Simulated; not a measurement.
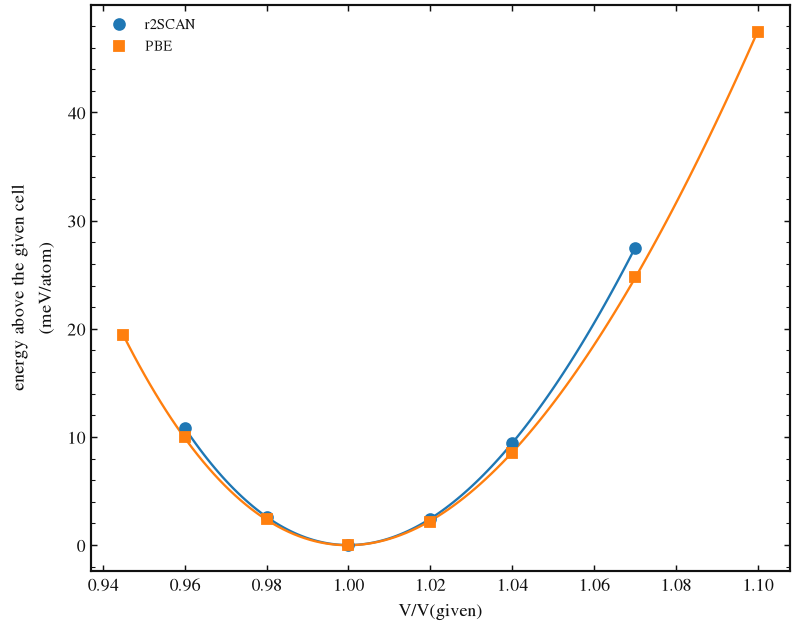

Method: plane-wave density functional theory, PAW datasets, Gaussian smearing 0.05 eV: equation of state, the given cell scaled in volume with shape and atoms relaxed at each volume (as far as symmetry leaves them free); third-order Birch-Murnaghan fit. All runs: no spin polarisation.

- PAW set: soft_2
- k mesh: 10×10×10
- symmetry use: detected

Caption: Energy above the given cell against V/V(given), with one curve for each functional, for LuSe (space group Fm-3m).

Settings that differ: r2SCAN: wave cutoff 500 eV; PBE: wave cutoff 420 eV; V(given) differs: r2SCAN 22.02 Å³/atom, PBE 22.41 Å³/atom.

The fitted equilibrium volumes, smallest first, are r2SCAN 22.02, PBE 22.40 Å³/atom. The fitted bulk moduli, smallest first, are PBE 82.4, r2SCAN 91.8 GPa.

Time and hardware: 14 of the runs behind this (inputs of 2 atoms) took 3 to 22 s of wall time each (median 4.1 s), on 2 threads of AMD EPYC 7R43 (Zen 3) or Arm Neoverse N1. The hosts were shared, and the program was a development build.
